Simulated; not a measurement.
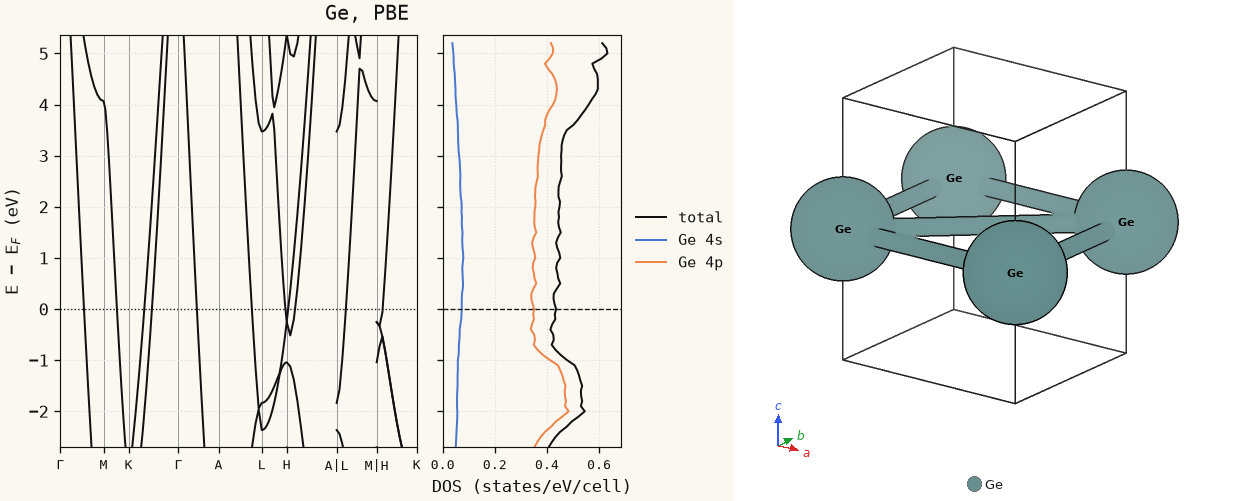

Band structure and density of states of Ge, space group P6/mmm (No. 191), 1 atom in the cell, beside the structure. DFT PBE, scalar-relativistic, plane waves, PAW, no spin polarisation, 24×24×20 k mesh, 420 eV cutoff. Energies are counted from the Fermi level. The partial curves are projected on Löwdin-orthogonalised atomic shells.

A metal: 3 bands cross the Fermi level along this path. Bands cross the Fermi level on every line of the path. The density of states at the Fermi level is about 0.43 per eV and cell (mean within 0.25 eV). By projected weight, the states within 0.3 eV of the Fermi level are Ge 4p (85 %) and Ge 4s (15 %).

The structure is an invented one, so it need not be a known or stable phase.

The PBE single point behind this took 50 s on one thread of Intel Xeon at 2.5 GHz (Skylake/Cascade Lake), with a peak memory of 0.48 GiB. The host was shared, so the time is rough. The program was a development build.
